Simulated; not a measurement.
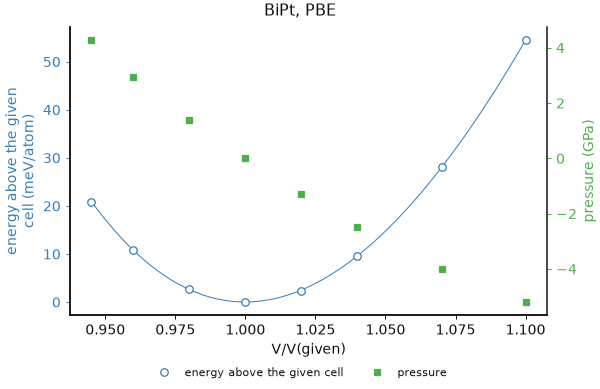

Plotted: energy above the given cell and pressure against V/V(given) for BiPt, space group F-43m (No. 216) (cell built by us, not taken from a database).

Cell as given: a = 4.414 Å, b = 4.414 Å, c = 4.414 Å, α = 60.00°, β = 60.00°, γ = 60.00°; 2 atoms.

How it was computed, with an electronic-structure code: plane-wave density functional theory, PAW datasets, Gaussian smearing 0.05 eV: equation of state, the given cell scaled in volume with shape and atoms relaxed at each volume (as far as symmetry leaves them free); third-order Birch-Murnaghan fit. Level: PBE, no spin polarisation.

```csv
setting,value
PAW set,soft_2
wave cutoff,420 eV
k mesh,10×10×10
symmetry use,detected
```

V(given) is 30.40 Å³/atom.

Tabulate the plotted points.

| V/V(given) | energy above the given cell (meV/atom) | pressure (GPa) |
| --- | --- | --- |
| 0.945 | 20.93 | 4.280 |
| 0.960 | 10.81 | 2.929 |
| 0.980 | 2.74 | 1.387 |
| 1.000 | 0.00 | 0.003 |
| 1.020 | 2.41 | −1.298 |
| 1.040 | 9.61 | −2.475 |
| 1.070 | 28.16 | −3.987 |
| 1.100 | 54.44 | −5.198 |

Timing: 8 of the runs behind this (PBE single point; inputs of 2 atoms) needed 1.8 to 20 s of wall time each (median 2.2 s), on 2 threads of Arm Neoverse V2. Launch command: `dft run input.yaml --threads 2 --pin off --max-ram 2662MiB --backend cpu --events-out ev --progress --plain --runs-dir out`. The hosts were shared, and the program was a development build.
